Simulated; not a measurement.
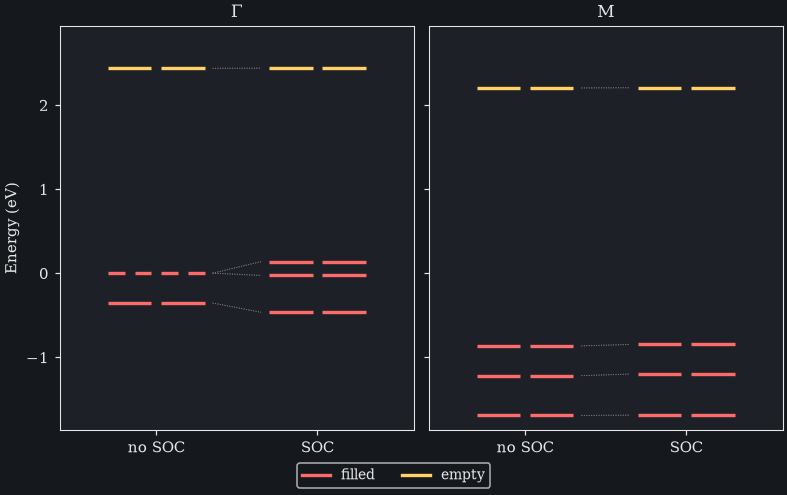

Levels at Γ and M, each bar one state with spin counted. Zero is the valence top without spin-orbit coupling, and the two sets are aligned on the mean of the six top valence states at Γ.

System: NiAs-type CaSe, space group P6_3/mmc, 4 atoms in the cell, relaxed with r2SCAN; a = 4.132 Å, c = 7.163 Å (hexagonal axes). Run without spin-orbit coupling: PBE, built-in PAW set, 12×12×4 k mesh, 420 eV cutoff, Fermi-Dirac smearing of 0.02 eV. Run with it: PBE, built-in PAW set, 12×12×4 k mesh, 420 eV cutoff, fixed occupations. Neither carries moments.

### How does spin-orbit coupling change the valence top at Γ?

Without it a twofold level lies 0.355 eV above a single one. The coupling mixes them into three pairs, the lower two 0.164 and 0.602 eV under the top one.

### What happens to the direct gaps?

The vertical gap goes from 2.44 to 2.30 eV at Γ and from 3.07 to 3.05 eV at M.

### And the smallest gap over all k points computed?

It narrows from 2.20 eV (valence top at Γ, conduction bottom at M) to 2.07 eV.

LDA, GGA and most meta-GGA functionals understate gaps. The usual form of CaSe is rocksalt.

Cost: of two timed runs behind this (inputs of 4 atoms), the shorter took 8.5 s of wall time and the longer 58 s, on 2 threads of Arm Neoverse V1. For example: PBE band structure, 8.5 s. Launch command: `dft run input.yaml --threads 2 --pin off --max-ram 2211MiB --backend cpu --events-out ev --progress --plain --runs-dir out`. The hosts were shared with other jobs. The program was a development build.
